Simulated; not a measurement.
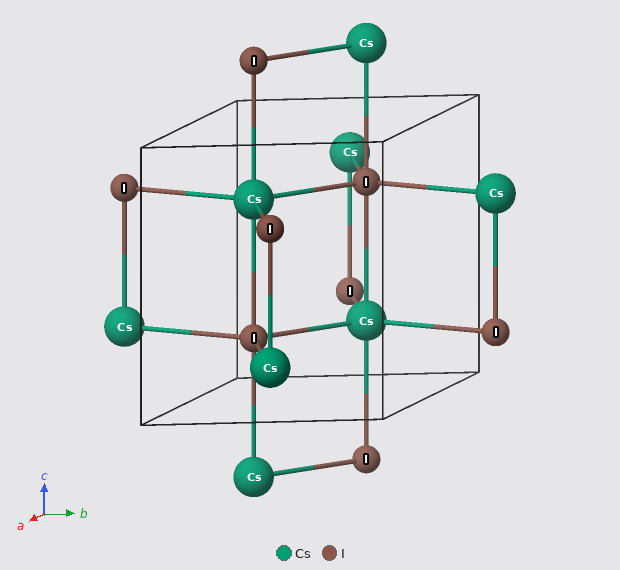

System CsI (space group P6_3/mmc, No. 194); source of the atomic positions: the input geometry of an electronic-structure calculation (not necessarily at equilibrium); the starting structure was generated, so it need not be a known form of this composition.

Bonds are taken as Cs–I below 4.3 Å; no other contact counts. The graph is simplified in the usual way: terminal and isolated atoms are pruned, two-connected atoms become edges.

Question: What kind of net remains, and which atoms are its nodes?

Answer: A uninodal 5-connected, three-periodic net: Cs and I are 5-connected nodes.

Question: Which named net is it?

Answer: It is the bnn net, known from eclipsed honeycomb layers linked along c.

Question: Is the net interpenetrated?

Answer: It is a single net, without interpenetration.

Question: Give the point symbol of each node (shortest cycle at each angle).

Answer: Cs and I: 4^6.6^4.

Question: How many nodes does the smallest cycle have?

Answer: Four.

Timing: the PBE single point behind this (4 atoms in its input) took 14 s (wall time) on 4 threads (processor not recorded). Command: `dft run input.yaml --threads 4 --pin off --max-ram 3686MiB --backend cpu --events-out ev --progress --plain --runs-dir out`. The program was a development build.
